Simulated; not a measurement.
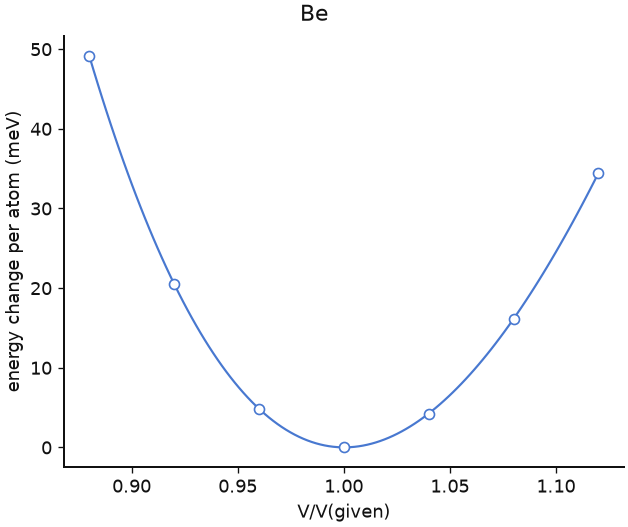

Plotted: energy change per atom against V/V(given) for Be, space group P6/mmm (No. 191).

The given structure:
```cif
data_structure
_symmetry_space_group_name_H-M 'P 1'
_symmetry_Int_Tables_number 1
_cell_length_a 3.5678
_cell_length_b 3.5678
_cell_length_c 2.2056
_cell_angle_alpha 90.000
_cell_angle_beta 90.000
_cell_angle_gamma 120.000
_cell_volume 24.32
loop_
_atom_site_label
_atom_site_type_symbol
_atom_site_fract_x
_atom_site_fract_y
_atom_site_fract_z
_atom_site_occupancy
Be1 Be 0.00000 0.00000 0.00000 1
Be2 Be 0.33333 0.66667 0.50000 1
Be3 Be 0.66667 0.33333 0.50000 1
```

How it was computed, with an electronic-structure code: plane-wave DFT, scalar-relativistic PAW made under PBE with cores redone for the functional, no dispersion; the given relaxed cell is scaled uniformly, energy at zero smearing counts from the unscaled cell, pressure at the given Fermi-Dirac smearing is positive in compression. Level: BLYP, no spin polarisation.

- wave cutoff: 420 eV
- smearing width: 0.1 eV
- k mesh: 12×12×16

V(given) is 8.11 Å³/atom.

This calculation gives: equilibrium volume 8.11 Å³/atom and bulk modulus 112 GPa.

Now the level changes from BLYP to RPBE, each curve being scaled from that level's own relaxed cell. The second calculation uses k mesh 11×11×16. How do these quantities change?

The equilibrium volume rises from 8.11 to 8.29 Å³/atom (+2.2 %) and the bulk modulus hardly changes (112 and 110 GPa).

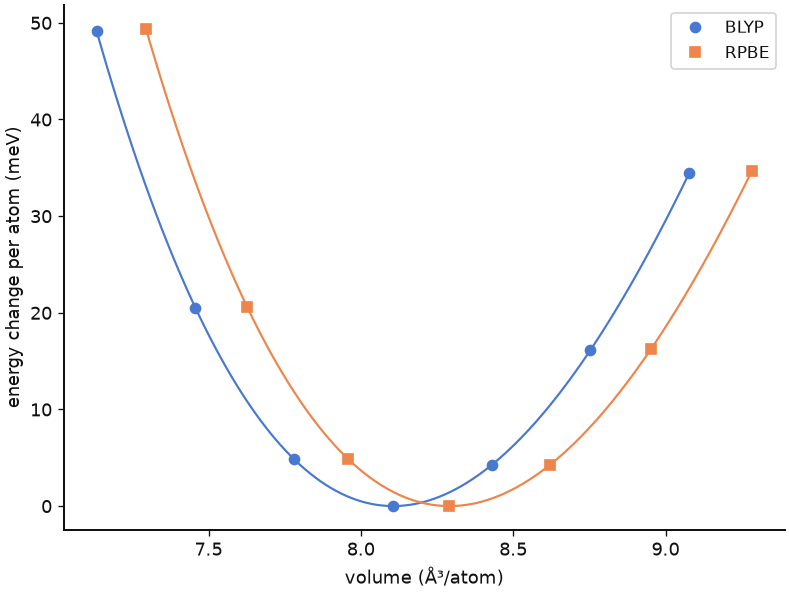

The two results together.

V0 and the bulk modulus come from third-order Birch–Murnaghan fits.

Wall time of the runs with 3 atoms in the input: BLYP equation of state (7 runs), 0.5 to 0.85 s each; RPBE equation of state (7 runs), 0.58 to 0.93 s each. They ran on 2 threads of Intel Xeon 6975P-C (Granite Rapids). Each time covers all that its run computed. The hosts were shared, so the times are rough. The program was a development build.
